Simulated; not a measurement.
Input of the run:

```
crystal:
  lattice:
    - [0.0, 2.966372, 2.966372]
    - [2.966372, 0.0, 2.966372]
    - [2.966372, 2.966372, 0.0]
  atoms:
    - { symbol: Th, position: [0.0, 0.0, 0.0] }
    - { symbol: As, position: [0.5, 0.5, 0.5] }
  symmetry: { tolerance: 0.0003 }
kpoints:
  mp_grid: { grid: [10, 10, 10], shift: [0, 0, 0] }
  band_path:
    path:
      - [0.0, 0.0, 0.0]
      - [0.5, 0.0, 0.5]
      - [0.625, 0.25, 0.625]
      - [0.375, 0.375, 0.75]
      - [0.0, 0.0, 0.0]
      - [0.5, 0.5, 0.5]
      - [0.5, 0.25, 0.75]
      - [0.5, 0.0, 0.5]
    npoints: 8
magnetization:
  spin_polarized: false
scf:
  occupations: { method: fermi_dirac }
  lower_state_search: "off"
  max_iter: 200
hamiltonian:
  pseudopotentials: { kind: paw }
  xc: r2scan
basis:
  ecutwfc: 500
  fft_grid_basis: typed
output:
  forces: true
  stress: true
  eigenvalues: true
  bader: true
  populations: true
  elf: true
  write_potential: true
  volumetric_format: npy
  dos:
    e_range: [-12, 8]
    de: 0.05
    projected: { site_lists: { As: [As], Th: [Th] } }
checkpoint:
  read: saved_state
```

Predict the main features of the band structure and density of states. The path is Γ–X–U–K–Γ–L–W–X.

A metal: 1 band crosses the Fermi level along this path. At Γ the nearest levels lie 1.91 eV below and 0.15 eV above the Fermi level. The density of states at the Fermi level is about 1.2 per eV and cell (mean within 0.25 eV), or 0.6 per atom. By projected weight, the states within 0.3 eV of the Fermi level are Th almost alone.

The structure was built from a prototype or by substitution, so it need not be a known phase. Spin-orbit coupling is left out, which matters for Th.

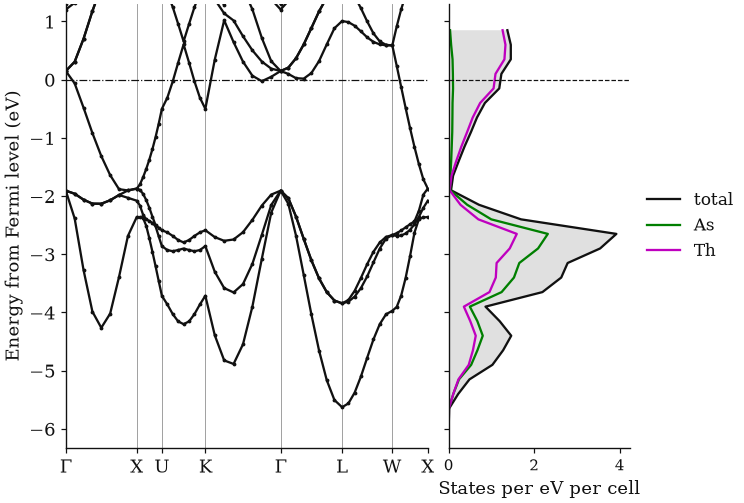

Band structure and density of states. Energies are counted from the Fermi level. The path runs straight from each named point to the next. The partial curves are projected on Löwdin-orthogonalised atomic shells.

Simulated data, not a measurement (program: the program).

Timing: the run behind this (2 atoms in its input) took 13 s (wall time) on one thread (processor not recorded). The program was a development build.
